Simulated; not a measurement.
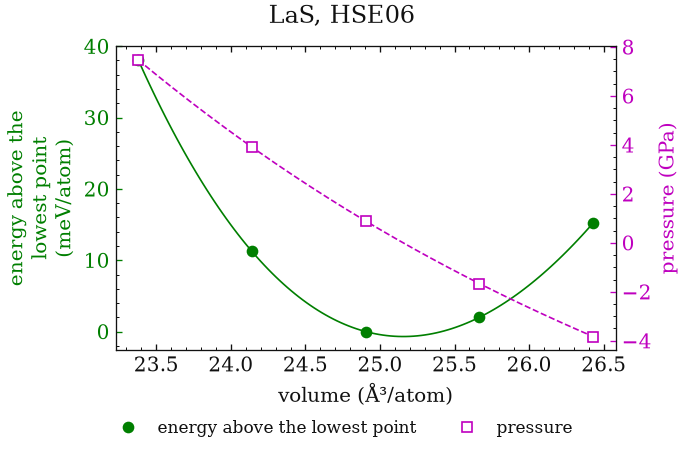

How it was computed, with a development build: equation of state of a cubic crystal from periodic Kohn-Sham density functional theory without spin, third-order Birch-Murnaghan fit to the free energies; pressure corrected for the finite basis. Level: HSE06.

- structure type: rock salt
- atoms in cell: 2
- space group number: 225
- lattice centring: face-centred primitive
- k mesh: 4×4×4
- occupation method: Fermi–Dirac
- occupation width: 0.1 eV
- wave cutoff: 700 eV
- datasets: hard PAW
- density tolerance: 1e-10 eV
- bands: 18
- density cutoff ratio: 4
- search for lower states: default
- exchange singularity: regularized

Energy above the lowest point and pressure against volume for LaS, space group Fm-3m (No. 225) (one of a set of cubic test structures, which need not be the stable phase).

A third-order Birch–Murnaghan fit gives V0 = 25.16 Å³/atom, B0 = 86.6 GPa and B′ = 4.5. The energy above the lowest point is 38.1 meV/atom at volume 23.38 Å³/atom and 15.2 meV/atom at 26.43 Å³/atom; the lowest computed point is at volume 24.90 Å³/atom (0.0 meV/atom), and no other minimum shows among the points. The pressure falls from 7.5 GPa at volume 23.38 Å³/atom to −3.8 GPa at 26.43 Å³/atom, and changes sign near 25.17 Å³/atom.

Note: coarse k-mesh, values are not converged in k; pseudopotentials made with PBE, not this functional.

One of the inputs:
```
crystal:
  lattice:
    - [0.0, 2.920267861835, 2.920267861835]
    - [2.920267861835, 0.0, 2.920267861835]
    - [2.920267861835, 2.920267861835, 0.0]
  atoms:
    - { symbol: La, position: [0.0, 0.0, 0.0] }
    - { symbol: S, position: [0.5, 0.5, 0.5] }
kpoints:
  mp_grid: { grid: [4, 4, 4] }
hamiltonian:
  xc: hse06
  pseudopotentials:
    kind: paw
    paw:
      La: "pseudopotentials/pbe/paw/dft_paw_generated_hard_1/La.paw"
      S: "pseudopotentials/pbe/paw/dft_paw_generated_hard_1/S.paw"
scf:
  occupations: { method: fermi_dirac, width: 0.1 }
  convergence: { dr2_threshold: "1e-10 eV" }
  exx: { energy_threshold: "2e-8 eV", singularity: regularized }
output:
  forces: true
  stress: true
  eigenvalues: true
```

Run as:
```bash
dft run input.yaml --threads 2
```
